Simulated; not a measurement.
System: zincblende CdTe, space group F-43m, 2 atoms in the primitive cell, relaxed with r2SCAN, then under −3 % hydrostatic strain; cubic a = 6.363 Å. Run without spin-orbit coupling: r2SCAN, built-in PAW set, 6×6×6 k mesh, 500 eV cutoff, fixed occupations. Run with it: r2SCAN, built-in PAW set, 6×6×6 k mesh, 500 eV cutoff, Fermi-Dirac smearing of 0.02 eV. Neither carries moments.

Without spin-orbit coupling the direct gap is 1.46 eV at Γ.

What does spin-orbit coupling change near the gap?

The threefold valence top at Γ (six states with spin) splits into a fourfold level on top and a twofold one 0.85 eV below it, the split-off level. The vertical gap goes from 1.46 to 1.19 eV at Γ. A third of the splitting is 0.28 eV, which accounts for the change at Γ: the fourfold level rises by about that much. The smallest gap over all k points computed narrows from 1.46 eV (valence top at Γ, conduction bottom at Γ) to 1.19 eV.

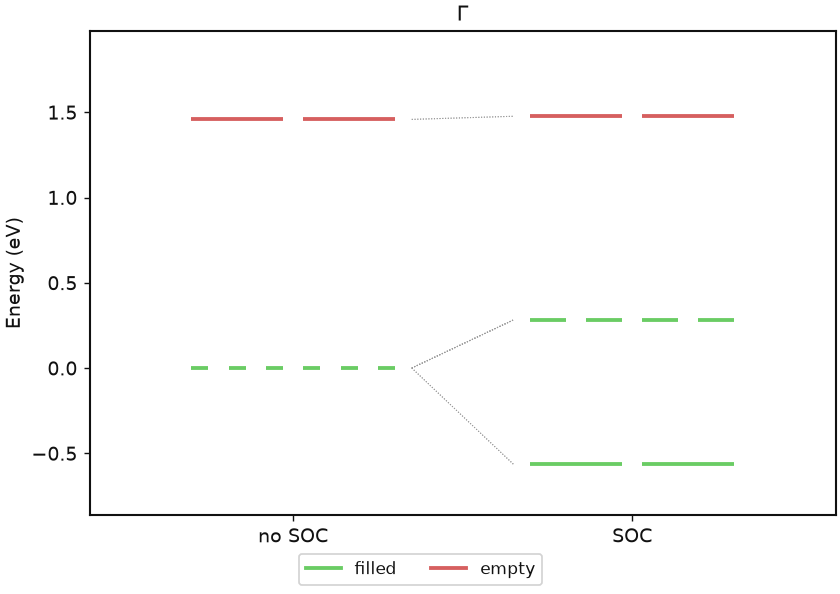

Levels at Γ, each bar one state with spin counted. Zero is the valence top without spin-orbit coupling, and the two sets are aligned on the mean of the six top valence states at Γ.

The PAW data sets were made with another functional. LDA, GGA and most meta-GGA functionals understate gaps.

Timing: of two timed runs behind this (inputs of 2 atoms), the shorter took 3.1 s of wall time and the longer 4 s, on 2 threads of AMD EPYC 7R13 (Zen 3), plus one NVIDIA H100 GPU for one of the runs. For example: r2SCAN single point, 3.1 s on 2 threads. The hosts were shared, and the program was a development build.
